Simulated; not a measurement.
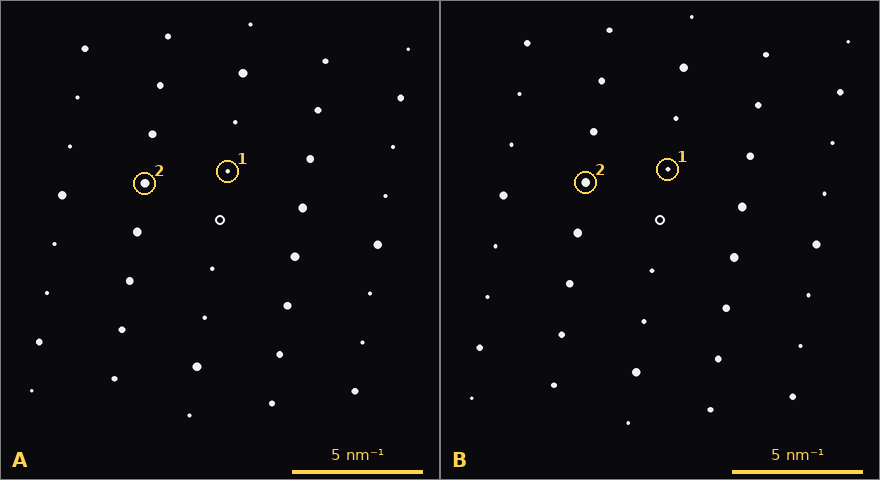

Kinematic electron diffraction patterns (200 kV, B = 0.5 Å², same scale) along [011] of the run's own cell, for the start and the end of one relaxation of CaI2 with DFT PBE, scalar-relativistic, plane waves, PAW. k mesh 12×12×12. The start is a generated model structure, and the relaxation ends in the nearest stationary point of its symmetry, not necessarily the ground state. Spot 1 is -1 0 0 and spot 2 is 0 -1 1 in both.

Start structure:

```
CELL_PARAMETERS angstrom
6.04765 0.00000 0.00000
-3.02382 5.23741 0.00000
0.00000 0.00000 3.84443
ATOMIC_POSITIONS crystal
Ca 0.00000 0.00000 0.00000
I 0.33333 0.66667 0.50000
I 0.66667 0.33333 0.50000
```

Question: Which pattern belongs to the start structure, and which to the relaxed one?

Answer: A is the start: its cell gives d(1) = 5.237 Å, d(2) = 3.099 Å and an angle of 72.8°. B is the relaxed structure, with d(1) = 5.045 Å (-3.7 %), d(2) = 3.112 Å (+0.4 %) and 72.0°.

Question: Summarise the relaxation behind the change.

Answer: The volume changed by -4.5 % to 38.74 Å³ an atom; the fractional coordinates hardly changed; the space group stayed P6/mmm (No. 191); the free energy fell by 38 meV an atom. Relaxed cell: a = 5.826 Å, b = 5.826 Å, c = 3.954 Å, α = 90.00°, β = 90.00°, γ = 120.00°.

The PBE cell relaxation behind this (3 atoms in its input) took 1.7 min (wall time) on one thread of Intel Xeon Platinum 8259CL (Skylake/Cascade Lake), with a peak memory of 0.68 GiB. The command was `dft run input.yaml --threads 1 --pin off --max-ram 2560MiB --backend cpu --events-out ev --progress --plain --runs-dir out`. The host was shared, and the program was a development build.
